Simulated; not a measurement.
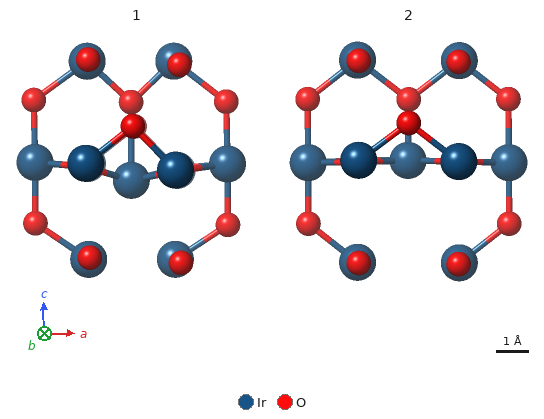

Two geometries of a crystal of Ir₈O₁₃ (a generated structure, set up in P1) (coarse preliminary run), drawn at one scale. One is the start of a relaxation, the other its converged end. Style: ball-and-stick. Shown: the atoms within 4.2 Å of the atom that moves most (axes of the cell of the calculation (origin shifted)), along the b axis.

The calculation used DFT PBE, scalar-relativistic, plane waves, PAW. Settings: plane-wave cutoff 420 eV; k-point mesh 2 × 2 × 2; occupations gaussian; smearing width 0.1 eV; mesh shifted by (0.5, 0.5, 0.5); no spin polarisation; cell and atoms relaxed; force threshold 0.04 eV/Å; at most 50 steps.

### Which one is relaxed?

Structure 1 is the relaxed one. Case: 3 of 16 O atoms taken out at random. After 9 accepted moves (11 points after the start) the energy has fallen by 118 meV per atom. Largest force component: 3.1 eV/Å at the start, 0.022 eV/Å at the end. Pressure: −4.32 GPa at the start and 0.11 GPa at the end. The SCF was repeated twice at an unchanged geometry on a basis and grid sized afresh for the cell, which shifted the energy by 2.2 meV per atom at most. An Ir atom moves most relative to the cell: 0.54 Å along −c. By element the largest moves are Ir 0.54 Å, O 0.24 Å. The volume changes by −6.6 %, with a 6.360 → 6.097 Å (−4.1 %), b 6.405 → 6.368 Å (−0.6 %), c 6.405 → 6.276 Å (−2.0 %), α 90.0° → 90.2°, β 90.0° → 90.9°, γ 90.0° → 89.0°. Near-neighbour distances that change, for instance: Ir–O 1.934 → 2.477 Å, Ir–Ir 3.223 → 2.764 Å, Ir–O 1.972 → 2.273 Å, Ir–O 2.043 → 1.903 Å. Bond angles that change, for instance: O–Ir–O 177.0° → 156.2°, O–Ir–O 178.0° → 158.0°, O–Ir–O 178.9° → 163.8°. The space group stays P1 (No. 1). The run took 80 s on 4 threads of Intel(R) Xeon(R) Platinum 8259CL CPU @ 2.50GHz (Skylake/Cascade Lake) (shared host), peak memory 1.1 GiB.
